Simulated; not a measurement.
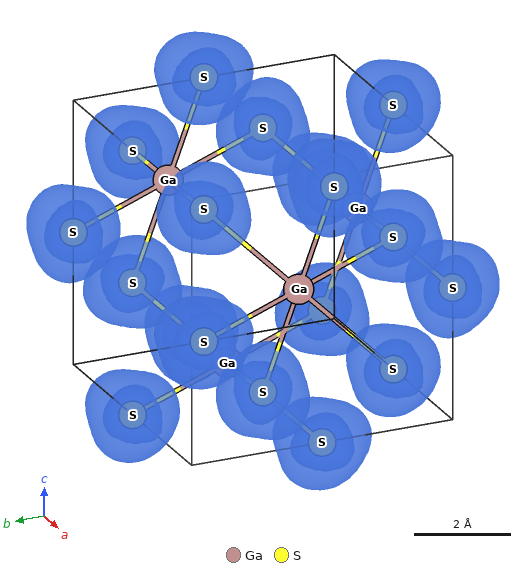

Figure 1: Ga2S3. Isosurface of the ELF at 0.8 (blue), seen at an oblique angle. Only the valence region is drawn (cores and ρ < 0.01 e/Å³ removed). Sticks mark near contacts.

Space group Pn-3m; a structure generated by program, which may or may not match a known phase.

Computed with DFT PBE, scalar-relativistic, plane waves, PAW.

In a PAW calculation such maps are meaningful between the atoms, not at the nuclei.

Q: Where are the electrons localised?

A: The surface consists of six regions wrapped around S (the valence shell of each), counted in one cell of 10 atoms. Regions shared between cells count once.

Values along the shortest contacts:
Ga–S (2.61 Å): the ELF peaks at about 0.90 in the valence shell of S, 0.8 Å from its nucleus, and is about 0.55 at the midpoint.

The PBE cell relaxation behind this (10 atoms in its input) needed 45 s (wall time) on one thread of Arm Neoverse V2, with a peak memory of 0.54 GiB. The host was shared with other jobs. The program was a development build.
